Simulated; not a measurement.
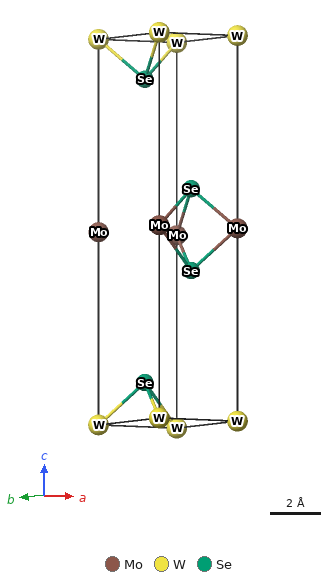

Normal modes of a crystal of MoWSe4 (a generated structure), space group P-6m2 (No. 187), at the zone centre. The picture is a ball-and-stick view of the cell of the calculation, seen from a free direction.

Theory: DFT PBE, scalar-relativistic, plane waves, PAW.

The input:
```yaml
crystal:
  lattice:
    - [3.3205516152, 0.0, 0.0]
    - [-1.6602758076, 2.8756820533, 0.0]
    - [0.0, 0.0, 15.722344417]
  atoms:
    - { symbol: Mo, position: [0.0, 0.0, 0.5] }
    - { symbol: W, position: [0.0, 0.0, 0.0] }
    - { symbol: Se, position: [0.3333333333, 0.6666666667, 0.1067413519] }
    - { symbol: Se, position: [0.6666666667, 0.3333333333, 0.3938614601] }
    - { symbol: Se, position: [0.6666666667, 0.3333333333, 0.6061385399] }
    - { symbol: Se, position: [0.3333333333, 0.6666666667, 0.8932586481] }
basis:
  ecutwfc: 420
kpoints:
  mp_grid: { grid: [12, 12, 2] }
hamiltonian:
  xc: pbe
scf:
  occupations: { method: fixed }
output:
  eigenvalues: true
phonons:
  method: dfpt
  dielectric: true
  rigid_motions: translations
  eigenvectors: true
  qmesh: [3, 3, 1]
  temperatures: { t_max: 1000, t_step: 100 }
  qpath:
    path:
      - [[0.0, 0.0, 0.0], [0.5, 0.0, 0.0], [0.33333333, 0.33333333, 0.0], [0.0, 0.0, 0.0], [0.0, 0.0, 0.5], [0.5, 0.0, 0.5], [0.33333333, 0.33333333, 0.5], [0.0, 0.0, 0.5]]
      - [[0.5, 0.0, 0.5], [0.5, 0.0, 0.0]]
      - [[0.33333333, 0.33333333, 0.5], [0.33333333, 0.33333333, 0.0]]
    npoints: 8
```

Command:
```bash
dft run input.yaml --threads 4 --pin off --max-ram 8192MiB --backend cpu --events-out ev --progress --plain --runs-dir out
```

Frequencies are those without the non-analytic (LO–TO) term.

Give the spectrum at this point.

Answer. The calculation's cell holds 6 atoms, so there are 15 optical modes, in 10 levels. The optical modes span 3E′ + 3A₂″ + 2E″ + 2A₁′. The lowest is so near zero that its sign isn't certain.

```json
{"level": "1", "symmetry": "E′", "frequency (cm⁻¹)": "1", "activity": "infrared- and Raman-active"}
{"level": "2", "symmetry": "A₂″", "frequency (cm⁻¹)": "7", "activity": "infrared-active"}
{"level": "3", "symmetry": "E″", "frequency (cm⁻¹)": "162", "activity": "Raman-active"}
{"level": "4", "symmetry": "E″", "frequency (cm⁻¹)": "168", "activity": "Raman-active"}
{"level": "5", "symmetry": "A₁′", "frequency (cm⁻¹)": "235", "activity": "Raman-active"}
{"level": "6", "symmetry": "E′", "frequency (cm⁻¹)": "239", "activity": "infrared- and Raman-active"}
{"level": "7", "symmetry": "A₁′", "frequency (cm⁻¹)": "241", "activity": "Raman-active"}
{"level": "8", "symmetry": "E′", "frequency (cm⁻¹)": "277", "activity": "infrared- and Raman-active"}
{"level": "9", "symmetry": "A₂″", "frequency (cm⁻¹)": "298", "activity": "infrared-active"}
{"level": "10", "symmetry": "A₂″", "frequency (cm⁻¹)": "343", "activity": "infrared-active"}
```

The modes drawn as arrows (one member of each degenerate set), 6 of the levels:

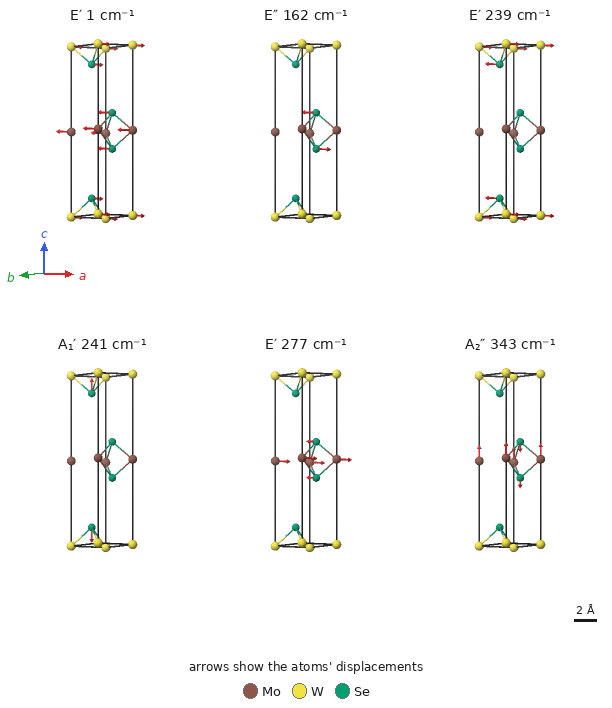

Limits of the set-up: without a dispersion correction the spacing of layers or molecules that only dispersion holds together is unreliable.

Cost: the PBE phonon run behind this needed 8.5 min (wall time) on 4 threads of Intel Xeon Gold 6455B (Sapphire Rapids), with a peak memory of 3.2 GiB. The host was shared, and the program was a development build.
